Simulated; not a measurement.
System: Se, space group Pm-3m (No. 221).

The given structure:
```cif
data_structure
_symmetry_space_group_name_H-M 'P 1'
_symmetry_Int_Tables_number 1
_cell_length_a 2.8143
_cell_length_b 2.8143
_cell_length_c 2.8143
_cell_angle_alpha 90.000
_cell_angle_beta 90.000
_cell_angle_gamma 90.000
_cell_volume 22.29
loop_
_atom_site_label
_atom_site_type_symbol
_atom_site_fract_x
_atom_site_fract_y
_atom_site_fract_z
_atom_site_occupancy
Se1 Se 0.00000 0.00000 0.00000 1
```

How it was computed, with an electronic-structure code: plane-wave DFT, scalar-relativistic PAW made under PBE with cores redone for the functional, no dispersion; the given relaxed cell is scaled uniformly, energy at zero smearing counts from the unscaled cell, pressure at the given Fermi-Dirac smearing is positive in compression. Level: r2SCAN, no spin polarisation.

```csv
setting,value
wave cutoff,500 eV
smearing width,0.1 eV
k mesh,13×13×13
```

V(given) is 22.29 Å³/atom.

What does the calculation give for the energy change per atom and pressure against V/V(given)? The V/V(given) takes the values 0.88, 0.92, 0.96, 1.00, 1.04, 1.08, 1.12.

A third-order Birch–Murnaghan fit gives V0 = 22.30 Å³/atom, B0 = 76.7 GPa and B′ = 4.6. The energy change per atom is 97.78 meV at V/V(given) 0.88 and 61.99 meV at 1.12; the lowest computed point is at V/V(given) 1.00 (0.00 meV), in a single well. The pressure falls from 13.21 GPa at V/V(given) 0.88 to −6.62 GPa at 1.12, and changes sign near 1.00.

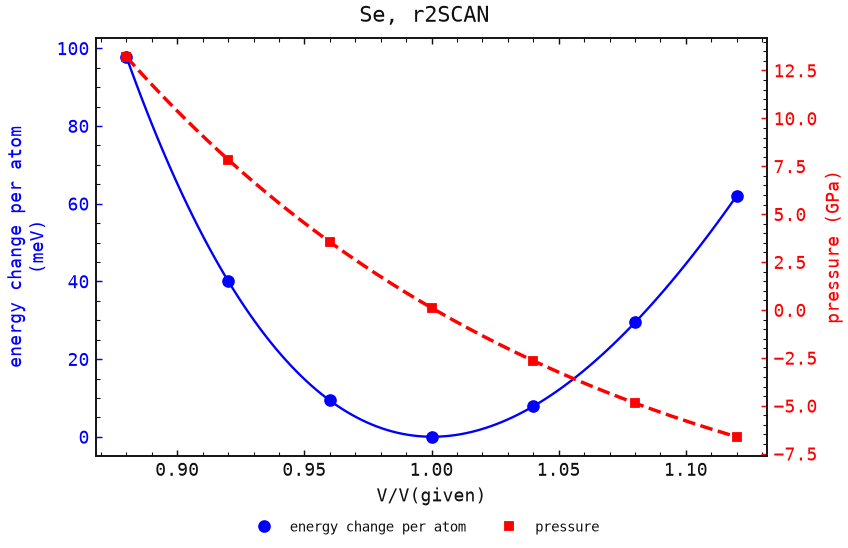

Time and hardware: 7 timed runs behind this (r2SCAN equation of state) needed 3 to 6.7 s of wall time each (median 5.4 s), on one thread of Intel Xeon Platinum 8259CL (Skylake/Cascade Lake). Launch command: `dft run input.yaml --threads 1 --pin off --max-ram 3584MiB --backend cpu --events-out ev --progress --plain --runs-dir out`. The hosts were shared, and the program was a development build.
